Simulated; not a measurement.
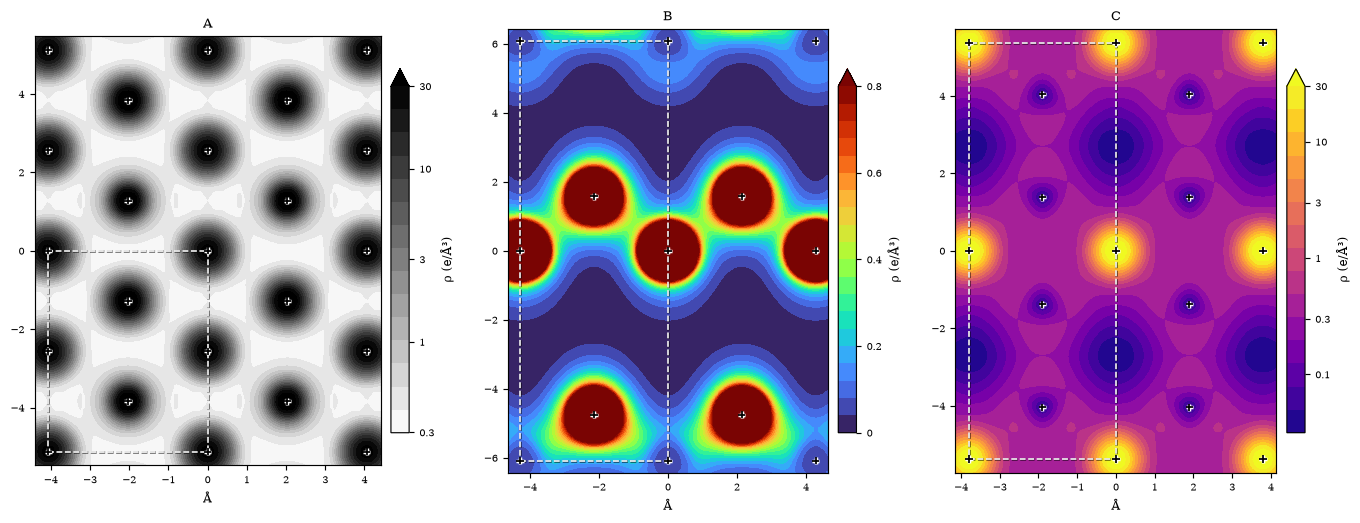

The valence charge density (pseudo) of 3 systems, each on a plane through atoms (crosses mark nuclei in the plane).

Computed with an electronic-structure code, DFT PBE, scalar-relativistic, plane waves, PAW.

System 1: FeCoGe, the (010) plane of the conventional cell. Space group P4₂/mmc; a structure generated by program, which may or may not match a known phase; spin-polarised.

```yaml
crystal:
  lattice:
    - [4.06110, 0.00000, 0.00000]
    - [0.00000, 4.06110, 0.00000]
    - [0.00000, 0.00000, 5.12031]
  atoms:
    - { symbol: Fe, position: [0.00000, 0.00000, 0.25000] }
    - { symbol: Fe, position: [0.00000, 0.00000, 0.75000] }
    - { symbol: Co, position: [0.00000, 0.50000, 0.50000] }
    - { symbol: Co, position: [0.50000, 0.00000, 0.00000] }
    - { symbol: Ge, position: [0.00000, 0.50000, 0.00000] }
    - { symbol: Ge, position: [0.50000, 0.00000, 0.50000] }
```

System 2: AlIn$_{3}$As$_{4}$, the (100) plane of the conventional cell. Space group P-4m2; a structure generated by program, which may or may not match a known phase.

```yaml
crystal:
  lattice:
    - [4.28570, 0.00000, 0.00000]
    - [0.00000, 4.28570, 0.00000]
    - [0.00000, 0.00000, 12.15891]
  atoms:
    - { symbol: Al, position: [0.50000, 0.50000, 0.50000] }
    - { symbol: In, position: [0.00000, 0.00000, 0.74048] }
    - { symbol: In, position: [0.50000, 0.50000, 0.00000] }
    - { symbol: In, position: [0.00000, 0.00000, 0.25952] }
    - { symbol: As, position: [0.50000, 0.00000, 0.12977] }
    - { symbol: As, position: [0.00000, 0.50000, 0.39064] }
    - { symbol: As, position: [0.50000, 0.00000, 0.60936] }
    - { symbol: As, position: [0.00000, 0.50000, 0.87023] }
```

System 3: Co$_{3}$Si$_{8}$Ni, the (010) plane of the conventional cell. Space group P4/mmm; a structure generated by program, which may or may not match a known phase; computed without spin polarisation.

Match each panel to its system.

Panel A is system 1, FeCoGe: the plane holds Fe, Co and Ge. Fe–Co (2.40 Å): the density is about 0.41 e/Å³ at the midpoint. Panel B is system 2, AlIn$_{3}$As$_{4}$: the plane holds Al, In and As. Al–As (2.52 Å): ρ is about 0.43 e/Å³ halfway. Panel C is system 3, Co$_{3}$Si$_{8}$Ni: the plane holds Co, Si and Ni. Co–Si (2.32 Å): ρ at the midpoint is about 0.49 e/Å³.

Wall times: PBE single point (2 runs, 8 to 12 atoms), 39 s to 2.1 min each on 4 threads; PBE cell relaxation (6 atoms), 14 min on one thread. They ran on various Arm Neoverse and Intel Xeon processors. Launch command of the longest: `dft run input.yaml --threads 1 --pin off --max-ram 2560MiB --backend cpu --events-out ev --progress --plain --runs-dir out`. Each time covers all that its run computed. The hosts were shared, and the program was a development build.
